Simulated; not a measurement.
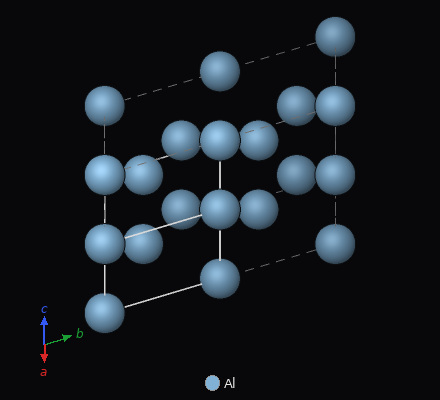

Al (P6/mmm, No. 191): the end point of a relaxation with DFT r2SCAN, scalar-relativistic, plane waves, PAW; the starting structure was generated, so it need not be a known form of this composition.

```cif
data_structure
_symmetry_space_group_name_H-M 'P6/mmm'
_symmetry_Int_Tables_number 191
_cell_length_a 4.5473
_cell_length_b 4.5473
_cell_length_c 2.7578
_cell_angle_alpha 90.000
_cell_angle_beta 90.000
_cell_angle_gamma 120.000
_cell_volume 49.39
loop_
_atom_site_label
_atom_site_type_symbol
_atom_site_symmetry_multiplicity
_atom_site_Wyckoff_symbol
_atom_site_fract_x
_atom_site_fract_y
_atom_site_fract_z
_atom_site_occupancy
Al1 Al 1 a 0.00000 0.00000 0.00000 1
Al2 Al 2 d 0.33333 0.66667 0.50000 1
```

What will a HAADF-like image along [101] show? Simulated incoherent Z contrast: every atom adds Z^1.8 spread by a probe of 0.79 Å full width; channelling and multiple scattering are left out. The probe carries 25 % of its weight in a tail 2.5 times as wide. The display is stretched by a gamma of 0.65; percentages refer to the linear signal. Shot noise, a slight drift and the speckle of an amorphous layer were added.

Answer. The columns repeat on a centred rectangular net of 2.36 × 7.88 Å (plane group c2mm). All columns are alike (Al). The shortest distance between visible columns is 1.31 Å in projection. Along the beam the structure repeats every 5.32 Å (by the cell; the image doesn't show it).

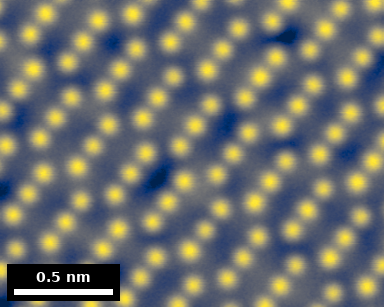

The simulated image.

The r2SCAN cell relaxation behind this (3 atoms in its input) needed 48 s of wall time on one thread (processor not recorded). The program was a development build.
